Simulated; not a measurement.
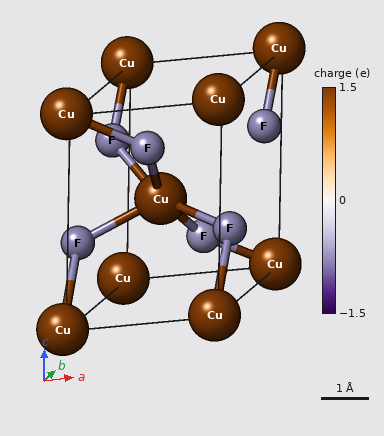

Ball-and-stick representation of a periodic structure, projected slightly off an axis. Lines trace the edges of the simulation cell. The atoms of this CuF2 cell are coloured by their Bader charge.

All computed values are from DFT, PAW plane waves, r2SCAN+U. Settings: plane waves up to 500 eV, k-grid 5×4×4, tetrahedron occupations, U_eff = 4.89 eV on Cu d, collinear spins. The state is antiferromagnetic.

Q: Give the charges by element.

A: Most positive: Cu; most negative: F. Charges: about Cu +1.4 to +1.5 e; F -0.8 to -0.7 e.

The model is a known structure type with the cell strained and the atoms shaken on purpose; its atoms and cell weren't optimised. It was run through an electronic-structure code as a DFT input.

Time and hardware: the run behind this (6 atoms in its input) took 1.7 min on one thread (processor not recorded). The program was a development build.
